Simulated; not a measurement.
**Zr (P6_3/mmc): relaxations under a series of pressures, by script**

Wanted for Zr (P6_3/mmc): relaxations under a series of pressures.

All numbers are computed with an electronic-structure code, driven from Python. Level of theory: DFT PBE, plane waves, PAW.

**The experiment to reproduce.**

A printed reference work, data compilation reports, for a bulk crystal of Zr at 298.15 K: lattice constant a 3.232 Å; lattice constant c 5.147 Å.

How close the calculation comes is told below.

## 1. The system

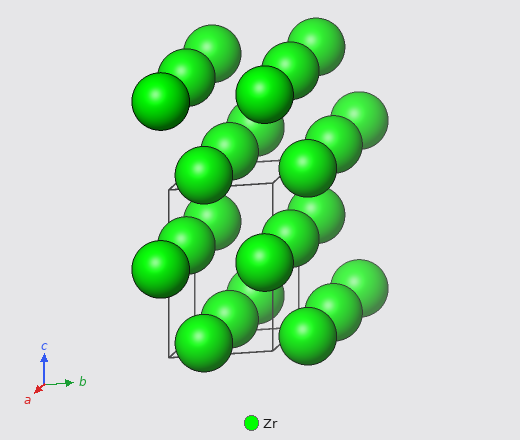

The structure that the script starts from, seen slightly off an axis (zirconium green). 3×2×2 cells are drawn. Atoms on cell faces are repeated.

No structure file is read: the coordinates are typed or built in the script.

## 2. Script

The input, compress.py:

```python
"""Cell of Zr under pressure."""

import dft as az
import numpy as np
import pandas as pd

params = {
    "filling": "fermi_dirac",
    "kmesh": (12, 12, 7),
    "functional": "pbe",
}

def edges_and_angles(cell):
    cell = np.asarray(cell)
    a, b, c = np.linalg.norm(cell, axis=1)
    cosines = cell[1] @ cell[2] / (b * c), cell[0] @ cell[2] / (a * c), cell[0] @ cell[1] / (a * b)
    return (a, b, c, *np.degrees(np.arccos(cosines)))


def main() -> None:
    lattice = az.Lattice.of(
        (3.232, 0.0, 0.0),
        (-1.616, 2.798994, 0.0),
        (0.0, 0.0, 5.147),
    )
    sites = [
        ("Zr", (1 / 3, 2 / 3, 0.25)),
        ("Zr", (2 / 3, 1 / 3, 0.75)),
    ]
    structure = az.Crystal(lattice=lattice)
    for symbol, position in sites:
        structure = structure.atom(symbol, position)

    setup = (
        structure.calculation()
        .occupations(params["filling"])
        .kpoints(*params["kmesh"])
        .functional(params["functional"])
    )

    # H = F + PV, with 1 GPa A^3 = 1/160.21766 eV
    rows = []
    for pressure in [0, 2, 4, 6, 8]:
        out = setup.relax(cell=True, pressure=pressure, max_steps=60).run(threads=1)
        cell = out.lattice.cell_ang
        n_atoms = len(out.lattice.sites)
        volume = abs(np.linalg.det(cell)) / n_atoms
        enthalpy = out.report["free_energy_ev"] / n_atoms + pressure * volume / 160.21766
        rows.append((pressure, volume, enthalpy, *edges_and_angles(cell)))
        print(f"{pressure} GPa done: {volume:.4f} A^3/atom")

    table = pd.DataFrame(rows, columns=["P_GPa", "V_A3_atom", "H_eV_atom", "a", "b", "c", "alpha", "beta", "gamma"])
    print(table.round(4).to_string(index=False))
    p, v = np.array([row[0] for row in rows], float), np.array([row[1] for row in rows])
    print("mean bulk modulus between rows (GPa):", np.round(-np.diff(p) / np.diff(np.log(v)), 1))


if __name__ == "__main__":
    main()
```

## 3. The calls as engine input

The engine receives this input (first run):

```yaml
crystal:
  lattice:
    - [3.232, 0.0, 0.0]
    - [-1.616, 2.798994, 0.0]
    - [0.0, 0.0, 5.147]
  atoms:
    - { symbol: Zr, position: [0.3333333333333333, 0.6666666666666666, 0.25] }
    - { symbol: Zr, position: [0.6666666666666666, 0.3333333333333333, 0.75] }
kpoints:
  mp_grid:
    grid: [12, 12, 7]
hamiltonian:
  xc: pbe
scf:
  occupations:
    method: fermi_dirac
relax:
  max_steps: 60
  cell:
    p_target: 0.0
```

## 4. The run

Launch:

```
$ python compress.py
```

The program printed:

```text
DeckWarning: basis.ecutwfc = 420 eV, auto-derived from the records' recommended cutoffs: set by Zr (normal level)
0 GPa done: 23.4083 A^3/atom
2 GPa done: 22.9250 A^3/atom
4 GPa done: 22.4814 A^3/atom
6 GPa done: 22.0693 A^3/atom
8 GPa done: 21.6878 A^3/atom
 P_GPa  V_A3_atom  H_eV_atom      a      b      c  alpha  beta  gamma
     0    23.4083 -4183.8523 3.2309 3.2309 5.1787   90.0  90.0  120.0
     2    22.9250 -4183.5632 3.2063 3.2063 5.1498   90.0  90.0  120.0
     4    22.4814 -4183.2798 3.1837 3.1837 5.1223   90.0  90.0  120.0
     6    22.0693 -4183.0018 3.1623 3.1623 5.0967   90.0  90.0  120.0
     8    21.6878 -4182.7287 3.1415 3.1415 5.0749   90.0  90.0  120.0
mean bulk modulus between rows (GPa): [ 95.9 102.4 108.1 114.7]
```

(Warnings from the package without file and line.)

It took 43 s on 1 thread of Intel Xeon 6975P-C (Granite Rapids), shared host; peak memory 0.51 GiB.

## 5. Run by run

The 5 runs, in the order started:

```csv
run,pressure asked (GPa),energy from run 1 (meV/atom),final volume (Å³/atom),pressure (GPa),SCF cycles in all,CPU time (s)
1,0,0.00,23.41,0.00,20,6.6
2,2,2.96,22.93,2.00,26,8.5
3,4,11.24,22.48,4.00,28,8.4
4,6,24.07,22.07,6.01,38,8.8
5,8,40.72,21.69,7.99,45,10
```

Energies are free energies F = E - TS of the smeared occupations. 

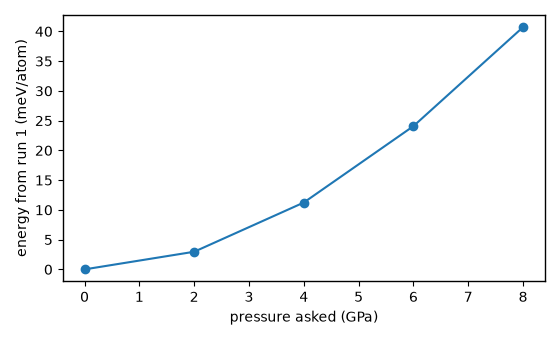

Energy against pressure asked; lines join the points.

## 6. The relaxation of run 1, step by step

The steps of the relaxation:

| step | energy from step 1 (eV/cell) | largest force component (eV/Å) | pressure (GPa) | volume (Å³) |
| --- | --- | --- | --- | --- |
| 1 | 0.0000 | 0.0000 | 0.54 | 46.56 |
| 2 | -0.0002 | 0.0000 | -0.62 | 47.13 |
| 3 | -0.0008 | 0.0000 | -0.04 | 46.84 |
| 4 | -0.0008 | 0.0000 | 0.00 | 46.82 |
| 5 | -0.0009 | 0.0000 | 0.00 | 46.82 |

Step 1 is the start. Step 5 repeats the geometry before it on a plane-wave basis chosen anew for that cell, so its energy need not be comparable with the rows above.

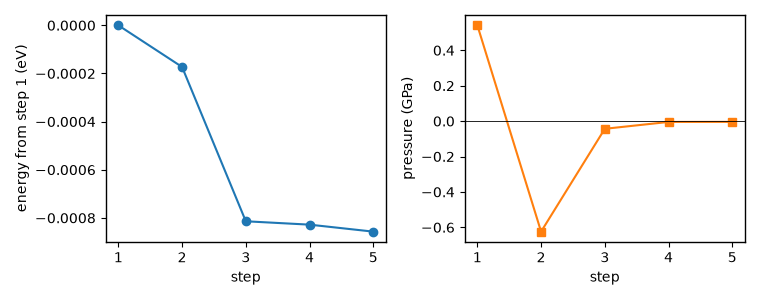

Energy and pressure along the relaxation.

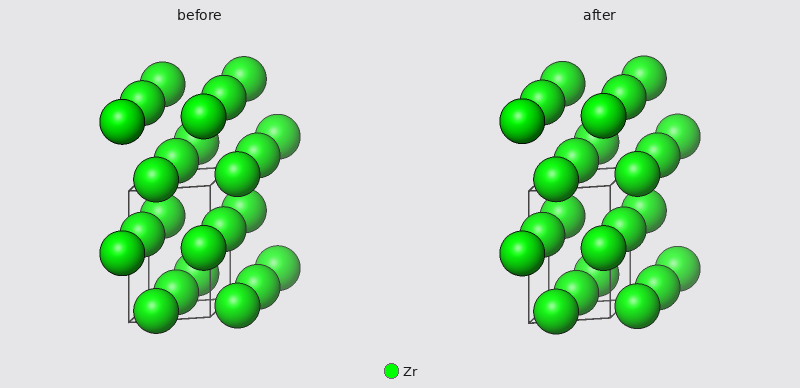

Before and after, at one scale. The change is too small to see at this scale.

«Before» is this run's own start.

|  | before | after | change |
| --- | --- | --- | --- |
| a (Å) | 3.232 | 3.231 | 0.0 % |
| b (Å) | 3.232 | 3.231 | 0.0 % |
| c (Å) | 5.147 | 5.179 | +0.6 % |
| volume (Å³/atom) | 23.28 | 23.41 | +0.5 % |
| shortest distance (Å) | 3.179 | 3.191 | +0.4 % |
| space group (0.01 Å) | P6_3/mmc | P6_3/mmc | same |

The run keeps the 24 symmetry operations of the start, so it could not have lowered the symmetry.

## 7. How the relaxation of run 5 went

Relaxation path:

```
step  energy from step 1 (eV/cell)  largest force component (eV/Å)  pressure (GPa)  volume (Å³)
   1                        0.0000                          0.0000            0.54        46.56
   2                        0.3174                          0.0000           17.53        40.36
   3                        0.0659                          0.0000            7.22        43.68
   4                        0.0814                          0.0000            8.08        43.35
   5                        0.0806                          0.0000            8.02        43.37
   6                        0.0803                          0.0000            8.00        43.38
   7                        0.0806                          0.0000            7.99        43.38
```

Step 1 is the start. Step 7 repeats the geometry before it on a plane-wave basis chosen anew for that cell, so its energy need not be comparable with the rows above. Step 2 was tried and not accepted.

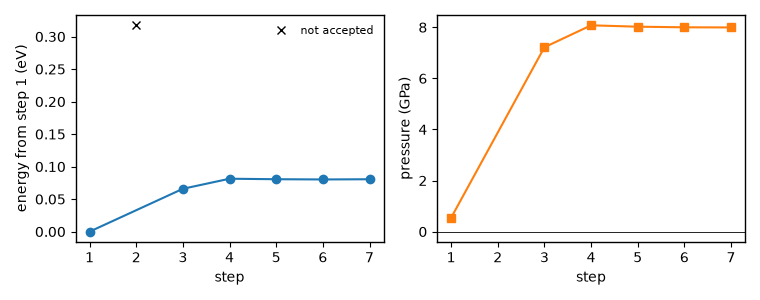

Energy and pressure along the relaxation.

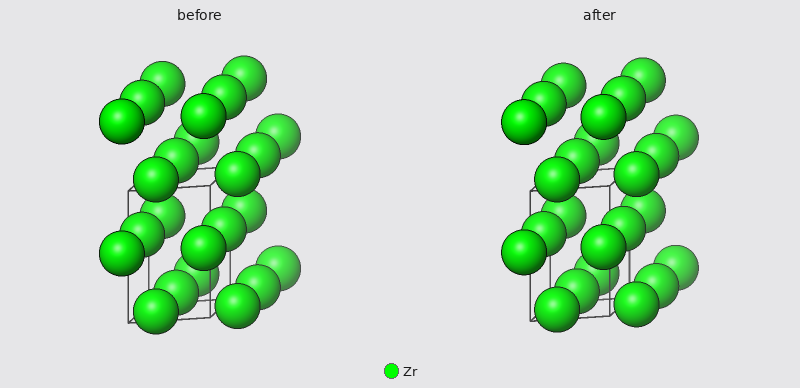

Before and after, at one scale.

«Before» is this run's own start.

|  | before | after | change |
| --- | --- | --- | --- |
| a (Å) | 3.232 | 3.142 | -2.8 % |
| b (Å) | 3.232 | 3.142 | -2.8 % |
| c (Å) | 5.147 | 5.075 | -1.4 % |
| volume (Å³/atom) | 23.28 | 21.69 | -6.8 % |
| shortest distance (Å) | 3.179 | 3.119 | -1.9 % |
| space group (0.01 Å) | P6_3/mmc | P6_3/mmc | same |

The run keeps the 24 symmetry operations of the start, so it could not have lowered the symmetry.

Under a set pressure the enthalpy E + pV is minimised, so E itself may rise.

## 8. Outcome

```
                                   quantity              value
bulk modulus between neighbouring pressures  95.9 to 114.7 GPa
                              runs compared                  5
                            range of energy     40.72 meV/atom
```

What this shows: The crystal stiffens as it is compressed. The volume falls from 23.41 Å³ an atom at 0 GPa to 21.69 at 8 GPa, by 7.4 %. Between 0 and 2 GPa, -V dP/dV is about 96 GPa, a mean over that step. Measured lattice constant a of Zr: 3.232 Å (298.15 K; a printed reference work, data compilation). This calculation gives 3.231 Å (0.0 %). A measured lattice constant c of Zr is 5.147 Å (298.15 K; a printed reference work, data compilation); the calculated 5.179 Å misses it by +0.6 %. That is the cell relaxed with PBE, without thermal expansion or zero-point motion. In run 1, over 3 moves the cell grew by 0.5 % in volume, and the space group stayed P6_3/mmc. In run 5, over 4 moves the cell shrank by 6.8 % in volume under the 8 GPa asked, and the space group stayed P6_3/mmc. Notes:
- At a fixed pressure a relaxation lowers the enthalpy F + PV, while F alone can rise.
- Symmetry holds the cell in this phase, so another phase that may be stable under pressure is not reached.
